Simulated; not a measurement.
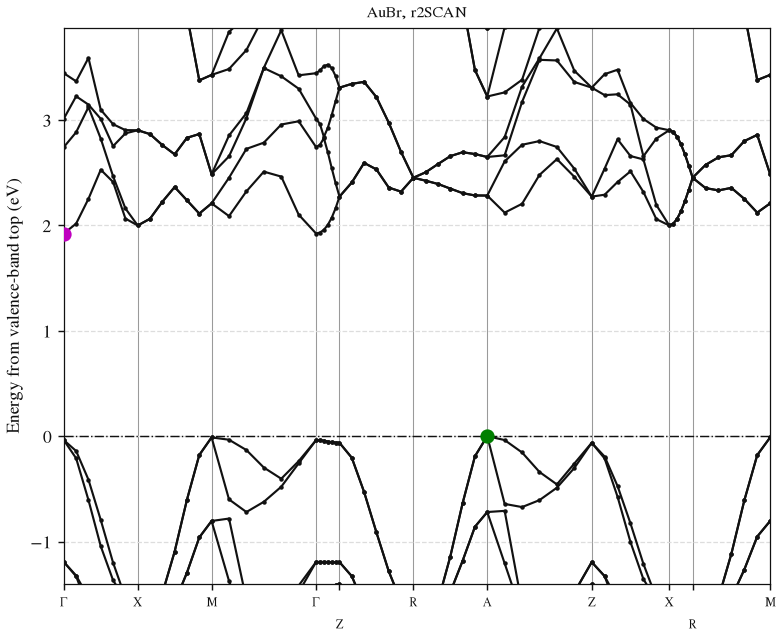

Describe the figure.

Band structure of AuBr, space group P4_2/ncm, 8 atoms in the cell, a structure borrowed from another compound. Computed with an electronic-structure code: DFT with r2SCAN, PAW plane waves, no spin polarisation, 6×6×2 k mesh, 500 eV cutoff. Energies are counted from the top of the valence band. The path runs straight from each named point to the next. The path has few k points, so lines between them are rough.

The bands leave a gap. The gap along this path is 1.92 eV, from the valence-band top at A to the conduction-band bottom at Γ; the smallest direct gap, at Γ, is only slightly larger at 1.96 eV. Two bands meet at the valence-band top at A: it is doubly degenerate (spin aside). The direct gaps are 2.34 eV at Z, 2.28 eV at A and 2.22 eV at M.

The structure was built from a prototype or by substitution, so it need not be a known phase. The atoms aren't at rest in this cell (largest force 1.2 eV/Å), so the relaxed material can differ. The cell is at 6 GPa in this functional. Spin-orbit coupling is left out, which matters for Au.

Timing: the run behind this (8 atoms in its input) needed 2.4 min on one thread (processor not recorded). The program was a development build.
